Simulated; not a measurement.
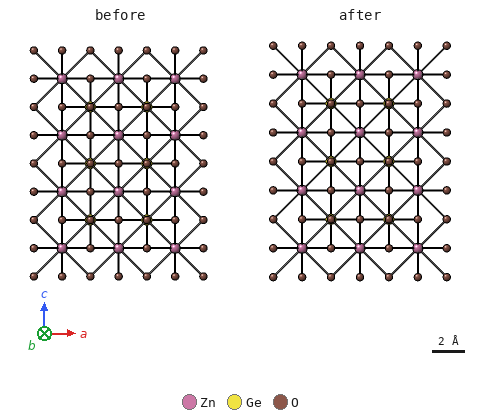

The structure of crystalline ZnGeO3 (built on the cubic perovskite type) before (left) and after (right) a relaxation, at one scale.

Style: ball-and-stick. Shown: the cell of the calculation, repeated 2 × 1 × 3 with one cell outlined, along the b axis.

Theory: DFT, PBEsol, plane waves, PAW. Settings: plane-wave cutoff 420 eV; k-point mesh 6 × 6 × 6; occupations fermi dirac; smearing width 0.03 eV; no spin polarisation; cell and atoms relaxed; force threshold 0.01 eV/Å; at most 120 steps.

Q: Summarise the run.

A: The atoms keep their places relative to the cell (all moves are under 0.005 Å). The drawn cell changes as follows: a = b = c 3.594 → 3.680 Å (+2.4 %); the volume changes by +7.3 %. Some distances before and after: O–Zn 2.541 → 2.602 Å, Ge–O 1.797 → 1.840 Å. The space group stays Pm-3m (No. 221). After 5 accepted moves (8 points after the start) the energy has fallen by 34.8 meV per atom. All forces vanish by symmetry, so only the cell relaxes. Pressure: 17.40 GPa at the start and 0.00 GPa at the end. At 3 points the geometry stayed and the basis and grid were re-selected for the new cell (energy shift of 5.3 meV per atom at most each time).

Timing: the PBEsol relaxation behind this (5 atoms in its input) needed 6.2 s on 2 threads of AMD EPYC 7R13 (Zen 3), with a peak memory of 0.47 GiB. Command: `dft run input.yaml --threads 2 --pin off --max-ram 29491MiB --backend cpu --events-out ev --progress --plain --runs-dir out`. The host was shared, so the time is rough. The program was a development build.
